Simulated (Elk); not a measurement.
Run report: Ir, band-structure calculation (part 2 of 2)

The same run, continued: Ir (1 atom in the cell); DFT, LDA (Perdew-Wang), all-electron APW+lo, Dirac cores, scalar-relativistic bands with second-variational spin-orbit coupling (Elk 11.2.3 (patched build)); R·Gmax 7.5, 17×17×17 k-mesh. The structure was built on a prototype by a generator; it need not be a known phase. It belongs to a series of runs on one base structure; here: fcc, speed of light scaled by 1.

Geometry of the input (Å; fractional positions):
```
0.0000  1.9061  1.9061
1.9061  0.0000  1.9061
1.9061  1.9061  0.0000
Ir 0.0000  0.0000  0.0000
```

## INFO.OUT, continued
```
Moments :
 interstitial                :   0.3072496550E-26 -0.4576696074E-26  0.3817745086E-26
 muffin-tins
  species : 1 (Ir)
   atom 1                    :   0.6518568483E-22  0.4834408940E-22 -0.2489061563E-21
 total in muffin-tins        :   0.6518568483E-22  0.4834408940E-22 -0.2489061563E-21
 total moment                :   0.6518875733E-22  0.4833951271E-22 -0.2489023385E-21

┌─────────────────┐
│ Loop number : 2 │
└─────────────────┘

Energies :
 Fermi                       :     0.37426010580645
 sum of occupied eigenvalues :     -10953.529382709
 electron kinetic            :      20331.014560369
 core electron kinetic       :      19568.123784986
 Coulomb                     :     -37840.876172734
 Coulomb potential           :     -30832.074128451
 nuclear-nuclear             :     -1886.7264656365
 electron-nuclear            :     -41124.200829164
 Hartree                     :      5170.0511220660
 Madelung                    :     -22424.839108509
 xc potential                :     -452.46981462452
 xc effective B-field        :    -0.59765277720143E-07
 external B-field            :      0.0000000000000
 exchange                    :     -330.81726849680
 correlation                 :     -8.0344896990148
 electron entropic           :    -0.56991618754050E-03
 total energy                :     -17848.713940478
 (external B-field energy excluded from total)

Charges :
 core                        :    48.00000000
 valence                     :    29.00000000
 interstitial                :    2.129624030
 muffin-tins (core leakage)
  species : 1 (Ir)
   atom 1                    :    74.87037597     (  0.2530683834E-02)
 total in muffin-tins        :    74.87037597
 total calculated charge     :    76.99699279
 total charge                :    77.00000000
 error                       :   0.3007210471E-02

Moments :
 interstitial                :   0.1787494943E-24  0.5528551583E-24 -0.5321647809E-24
 muffin-tins
  species : 1 (Ir)
   atom 1                    :   0.1833969926E-21 -0.5748270778E-21  0.2089093748E-21
 total in muffin-tins        :   0.1833969926E-21 -0.5748270778E-21  0.2089093748E-21
 total moment                :   0.1835757421E-21 -0.5742742226E-21  0.2083772100E-21

RMS change in Kohn-Sham potential (target) :   0.5035578695E-01 (  0.1000000000E-05)
Absolute change in total energy (target)   :   0.1047242553     (  0.1000000000E-04)

[... loops left out ...]

┌──────────────────┐
│ Loop number : 17 │
└──────────────────┘

Energies :
 Fermi                       :     0.56620229459271
 sum of occupied eigenvalues :     -10942.175166329
 electron kinetic            :      20337.050264737
 core electron kinetic       :      19569.637835561
 Coulomb                     :     -37846.081254669
 Coulomb potential           :     -30829.088270236
 nuclear-nuclear             :     -1886.7264656365
 electron-nuclear            :     -41137.862502162
 Hartree                     :      5178.5077131287
 Madelung                    :     -22431.537119551
 xc potential                :     -450.13716076759
 xc effective B-field        :    -0.62292727092656E-07
 external B-field            :      0.0000000000000
 exchange                    :     -331.04502798146
 correlation                 :     -8.0394857370340
 electron entropic           :    -0.62000396197538E-03
 total energy                :     -17848.116123655
 (external B-field energy excluded from total)

Charges :
 core                        :    48.00000000
 valence                     :    29.00000000
 interstitial                :    2.034723364
 muffin-tins (core leakage)
  species : 1 (Ir)
   atom 1                    :    74.96527664     (  0.2353336516E-02)
 total in muffin-tins        :    74.96527664
 total calculated charge     :    76.99718658
 total charge                :    77.00000000
 error                       :   0.2813421024E-02

Moments :
 interstitial                :  -0.1998186308E-22 -0.6604609097E-22  0.2042311792E-23
 muffin-tins
  species : 1 (Ir)
   atom 1                    :   0.5526279666E-21 -0.2040246551E-20 -0.6663797970E-21
 total in muffin-tins        :   0.5526279666E-21 -0.2040246551E-20 -0.6663797970E-21
 total moment                :   0.5326461035E-21 -0.2106292642E-20 -0.6643374852E-21

RMS change in Kohn-Sham potential (target) :   0.6737343231E-08 (  0.1000000000E-05)
Absolute change in total energy (target)   :   0.3011467925E-05 (  0.1000000000E-04)

Convergence targets achieved

┌──────────────────┐
│ Loop number : 18 │
└──────────────────┘

Energies :
 Fermi                       :     0.56620229495798
 sum of occupied eigenvalues :     -10942.175166324
 electron kinetic            :      20337.050264726
 core electron kinetic       :      19569.637835554
 Coulomb                     :     -37846.081254678
 Coulomb potential           :     -30829.088270249
 nuclear-nuclear             :     -1886.7264656365
 electron-nuclear            :     -41137.862502169
 Hartree                     :      5178.5077131277
 Madelung                    :     -22431.537119554
 xc potential                :     -450.13716073876
 xc effective B-field        :    -0.62292728190653E-07
 external B-field            :      0.0000000000000
 exchange                    :     -331.04502798123
 correlation                 :     -8.0394857370586
 electron entropic           :    -0.62000396275293E-03
 total energy                :     -17848.116123674
 (external B-field energy excluded from total)

Charges :
 core                        :    48.00000000
 valence                     :    29.00000000
 interstitial                :    2.034723362
 muffin-tins (core leakage)
  species : 1 (Ir)
   atom 1                    :    74.96527664     (  0.2353336515E-02)
 total in muffin-tins        :    74.96527664
 total calculated charge     :    76.99718658
 total charge                :    77.00000000
 error                       :   0.2813421022E-02

Moments :
 interstitial                :   0.3319982343E-22  0.1125078199E-21 -0.4180171153E-22
 muffin-tins
  species : 1 (Ir)
   atom 1                    :  -0.1421824472E-21 -0.6697378348E-21 -0.6763207039E-21
 total in muffin-tins        :  -0.1421824472E-21 -0.6697378348E-21 -0.6763207039E-21
 total moment                :  -0.1089826237E-21 -0.5572300149E-21 -0.7181224154E-21

┌──────────────────────────────┐
│ Self-consistent loop stopped │
└──────────────────────────────┘

Warning : core states of species 1 leak from the muffin-tin :   0.2353336515E-02

Wrote STATE.OUT
```

## File LINENGY.OUT
```
Species : 1 (Ir), atom : 1
 APW functions :
  l = 0, energy derivative = 0 :   0.1500000000
  l = 1, energy derivative = 0 :   0.1500000000
  l = 2, energy derivative = 0 :   0.1500000000
  l = 3, energy derivative = 0 :   0.1500000000
  l = 4, energy derivative = 0 :   0.1500000000
  l = 5, energy derivative = 0 :   0.1500000000
  l = 6, energy derivative = 0 :   0.1500000000
  l = 7, energy derivative = 0 :   0.1500000000
  l = 8, energy derivative = 0 :   0.1500000000
 local-orbital functions :
  l.o. = 1, l = 0, energy derivative = 0 :   0.1500000000
  l.o. = 1, l = 0, energy derivative = 1 :   0.1500000000
  l.o. = 2, l = 1, energy derivative = 0 :   0.1500000000
  l.o. = 2, l = 1, energy derivative = 1 :   0.1500000000
  l.o. = 3, l = 2, energy derivative = 0 :   0.1500000000
  l.o. = 3, l = 2, energy derivative = 1 :   0.1500000000
  l.o. = 4, l = 3, energy derivative = 0 :   0.1500000000
  l.o. = 4, l = 3, energy derivative = 1 :   0.1500000000
  l.o. = 5, l = 3, energy derivative = 0 :   0.1500000000
  l.o. = 5, l = 3, energy derivative = 0 :   -1.542161928
  l.o. = 6, l = 1, energy derivative = 0 :   0.1500000000
  l.o. = 6, l = 1, energy derivative = 0 :   -1.259064162
  l.o. = 7, l = 2, energy derivative = 0 :   0.1500000000
  l.o. = 7, l = 2, energy derivative = 0 :   0.5752445691
  l.o. = 8, l = 3, energy derivative = 0 :   0.1500000000
  l.o. = 8, l = 3, energy derivative = 1 :   0.1500000000
  l.o. = 8, l = 3, energy derivative = 2 :   0.1500000000
```

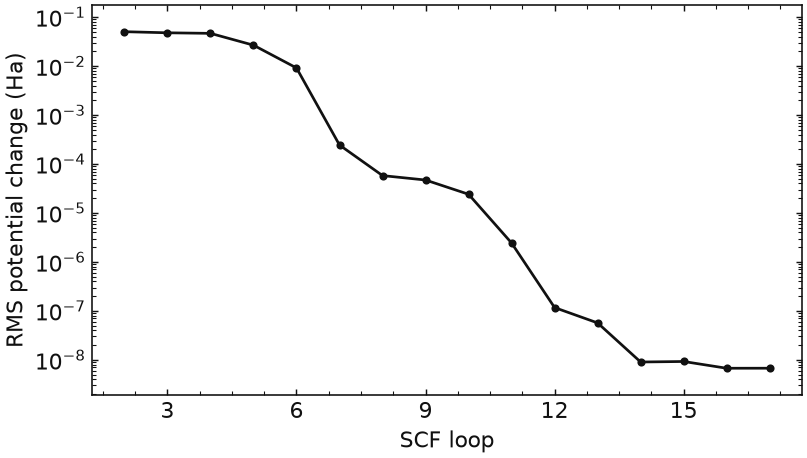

Convergence of the self-consistent field: RMS potential change against the SCF loop. The residual falls almost steadily, with no more than small rises.

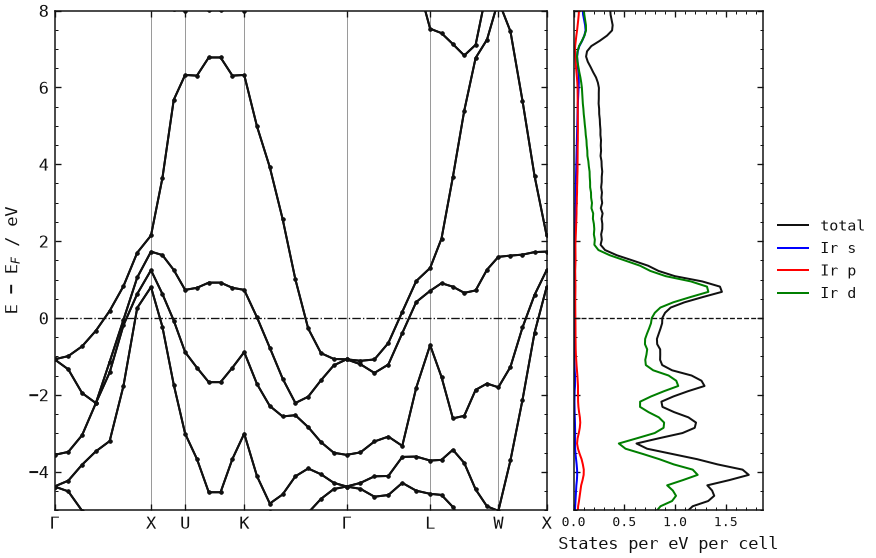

Band structure along Γ–X–U–K–Γ–L–W–X and density of states (resolved by atom and angular momentum inside the muffin-tin spheres), with energies from the Fermi level. Bands cross the Fermi level: a metal at this level of theory.

Run time: the Elk run behind this needed 2.4 min on one thread of Arm Neoverse V1. Launch command: `OMP_NUM_THREADS=1 elk`. The host was shared, so the time is rough.
